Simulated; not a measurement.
System: YbO, space group Fm-3m (No. 225) (one of a set of cubic test structures, which need not be the stable phase).

One of the inputs:
```
crystal:
  lattice:
    - [0.0, 2.393725764559, 2.393725764559]
    - [2.393725764559, 0.0, 2.393725764559]
    - [2.393725764559, 2.393725764559, 0.0]
  atoms:
    - { symbol: Yb, position: [0, 0, 0] }
    - { symbol: O, position: [0.5, 0.5, 0.5] }
kpoints:
  mp_grid: { grid: [12, 12, 12] }
hamiltonian:
  xc: r2scan
  pseudopotentials:
    kind: paw
    paw:
      O: "pseudopotentials/pbe/paw/dft_paw_generated_hard_1/O.paw"
      Yb: "pseudopotentials/pbe/paw/dft_paw_generated_hard_1/Yb.paw"
scf:
  occupations: { method: fermi_dirac, width: 0.1 }
  convergence: { dr2_threshold: "1e-9 eV" }
  max_iter: 300
output:
  forces: true
  stress: true
basis:
  xc_grid: 2
```

Launched with:
```bash
dft run input.yaml --threads 1
```

Method: equation of state of a cubic crystal from periodic Kohn-Sham density functional theory without spin, third-order Birch-Murnaghan fit to the free energies; pressure corrected for the finite basis (development build). Level: r2SCAN.

structure type rock salt; atoms in cell 2; space group number 225; lattice centring face-centred primitive; k mesh 12×12×12; occupation method Fermi–Dirac; occupation width 0.1 eV; wave cutoff 700 eV; datasets hard PAW; density tolerance 1e−09 eV; bands 24; density cutoff ratio 4; search for lower states default; xc grid level 2.

What does the calculation give for the energy above the lowest point against volume? The volume takes the values 12.88, 13.30, 13.72, 14.14, 14.56 Å³/atom.

A third-order Birch–Murnaghan fit gives V0 = 13.57 Å³/atom, B0 = 130 GPa and B′ = 5.3. The energy above the lowest point is 15.5 meV/atom at volume 12.88 Å³/atom and 24.5 meV/atom at 14.56 Å³/atom; the lowest computed point is at volume 13.72 Å³/atom (0.0 meV/atom), and no other minimum shows.

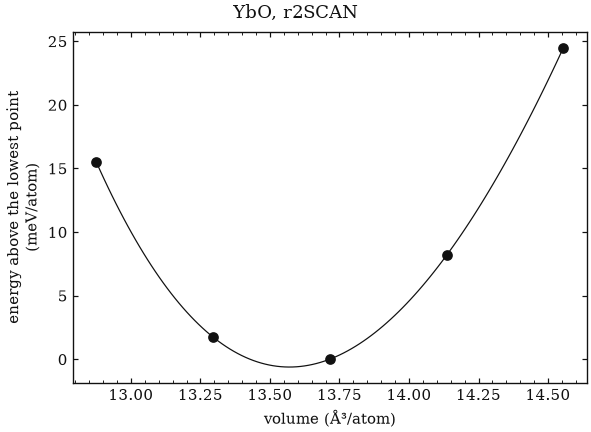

Limits of the calculation: modest k-mesh, values are not fully converged in k; open f shell, state may not be the lowest; pseudopotentials made with PBE, not this functional.
